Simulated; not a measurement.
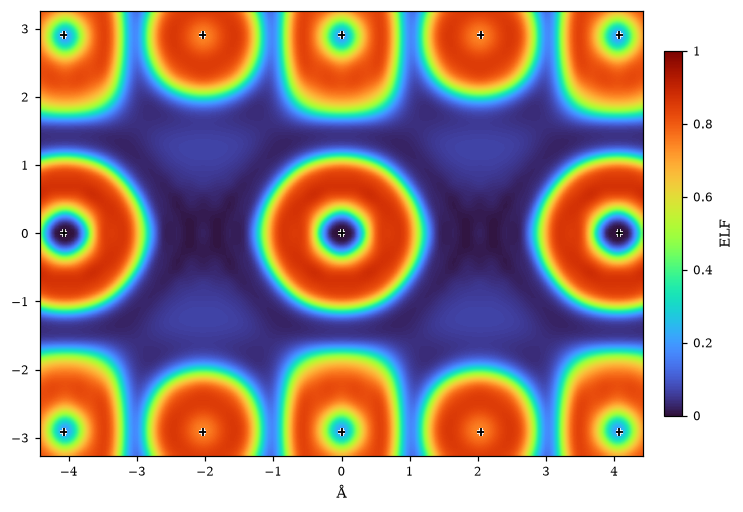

The ELF on a plane through atoms (crosses mark nuclei in the plane).

Computed with DFT, HSE06, plane waves, PAW.

Candidates:
A. SrHfO3, a = 4.12 Å, b = 4.12 Å, c = 4.08 Å, α = 90.00°, β = 90.00°, γ = 90.00°. Space group P4/mmm; started from the cubic perovskite prototype, which need not be the ambient phase; changed on purpose from its base cell (uniaxial z strain -1.0%).
B. PbSe, a = 4.37 Å, b = 4.37 Å, c = 6.36 Å, α = 90.00°, β = 90.00°, γ = 90.00°. Space group I4/mmm; started from the rocksalt prototype, which need not be the ambient phase; changed on purpose from its base cell (uniaxial z strain +3.0%).

Q: Which system is this?

A: Candidate A: SrHfO3 on the (110) plane of the conventional cell, which holds Sr, Hf and O. Hf–O (2.04 Å): the ELF peaks at about 0.85 in the valence shell of O, 0.6 Å from its nucleus, and drops to about 0.15 between the two atoms (no localised pair shows between them). Sr–O (2.91 Å): the ELF is about 0.05 at the midpoint (a closed-shell, largely ionic contact).

Cost: of two timed runs behind this (HSE06 single point; inputs of 2 to 5 atoms), the shorter needed 33 s of wall time and the longer 85 s, on one NVIDIA H100 GPU, with 2 threads of AMD EPYC 7R13 (Zen 3). The hosts were shared, and the program was a development build.
